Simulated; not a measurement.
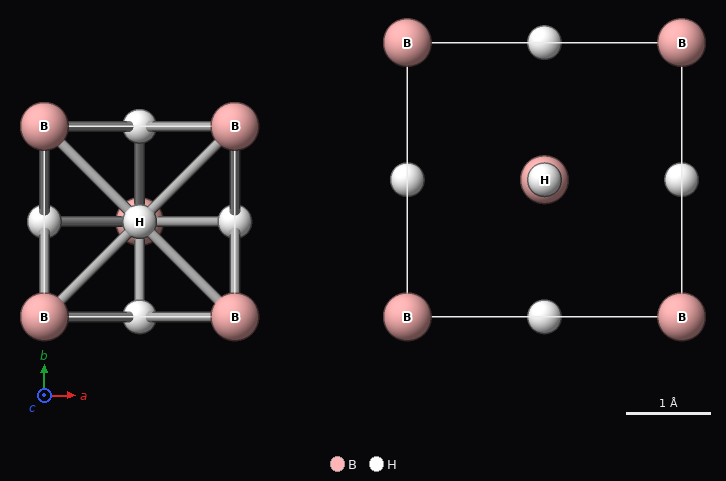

Two geometries of solid BH₃ (built on the TiAl3 (D0_22)_139 type) (coarse preliminary run), drawn at one scale. One is the start of a relaxation, the other its converged end. Style: ball-and-stick. Shown: the conventional cell (2 times the calculation's cell), along the c axis. Lengths and directions refer to the drawn axes.

Theory: DFT PBE, scalar-relativistic, plane waves, PAW. Set-up: plane-wave cutoff 420 eV; k-point mesh 8 × 8 × 8; occupations gaussian; smearing width 0.1 eV; no spin polarisation; cell and atoms relaxed; force threshold 0.04 eV/Å; at most 70 steps.

> Which geometry has the lower energy?

The left one is the relaxed one. Case: TiAl3 (D0_22) type (I4/mmm, No. 139). The energy falls by 972 meV per atom in 11 accepted moves (14 points after the start). All forces vanish by symmetry, so only the cell relaxes. Pressure: −21.68 GPa at the start and −0.15 GPa at the end. The line search rejected the trial steps at points 9, 11 of the run, counted from 0. At 1 point the geometry stayed and the basis and grid were re-selected for the new cell (energy shift of 2.1 meV per atom at most each time). The atoms keep their places relative to the cell (all moves are under 0.005 Å). Cell: a = b 3.283 → 2.281 Å (−30.5 %), c 7.334 → 5.681 Å (−22.5 %). Volume −62.6 %. Near-neighbour distances that change, for instance: B–B 3.283 → 2.281 Å, B–H 2.322 → 1.613 Å, B–H 2.461 → 1.821 Å. The space group stays I4/mmm (No. 139).

Cost: the PBE cell relaxation behind this (4 atoms in its input) took 10 s (wall time) on one thread of Intel Xeon 6975P-C (Granite Rapids), with a peak memory of 0.34 GiB. The command was `dft run input.yaml --threads 1 --pin off --max-ram 2560MiB --backend cpu --events-out ev --progress --plain --runs-dir out`. The host was shared, so the time is rough. The program was a development build.
